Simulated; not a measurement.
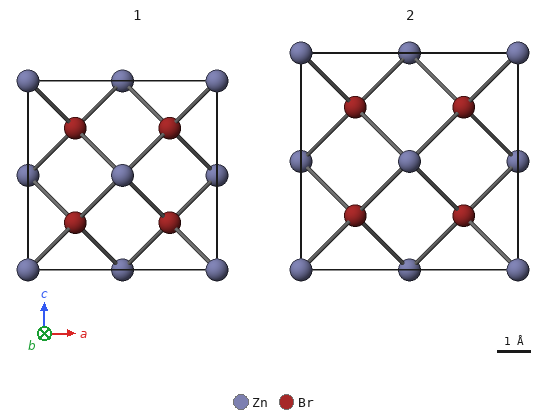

Two geometries of a crystal of ZnBr₂ (built on the fluorite type), drawn at one scale. One is the start of a relaxation, the other its converged end. Style: ball-and-stick. Shown: the conventional cell (4 times the calculation's cell), along the b axis. Lengths and directions refer to the drawn axes.

Computed with DFT, PBE, plane waves, PAW. (plane-wave cutoff 420 eV; k-point mesh 8 × 8 × 8; occupations fermi dirac; smearing width 0.02 eV; no spin polarisation; cell and atoms relaxed; force threshold 0.005 eV/Å)

**Which geometry has the lower energy?**

Structure 2 is the relaxed one. The atoms keep their places relative to the cell (all moves are under 0.005 Å). The volume changes by +51.3 %, with a = b = c 5.887 → 6.759 Å (+14.8 %). Among the contacts that change: Br–Br 2.944 → 3.380 Å, Br–Zn 2.549 → 2.927 Å. The space group stays Fm-3m (No. 225). The energy falls by 840 meV per atom in 7 accepted moves (9 points after the start). All forces vanish by symmetry, so only the cell relaxes. The pressure goes from 45.36 to 0.01 GPa. At 2 points the geometry stayed and the basis and grid were re-selected for the new cell (energy shift of 11.9 meV per atom at most each time). The run took roughly 14 core-seconds on a shared host.
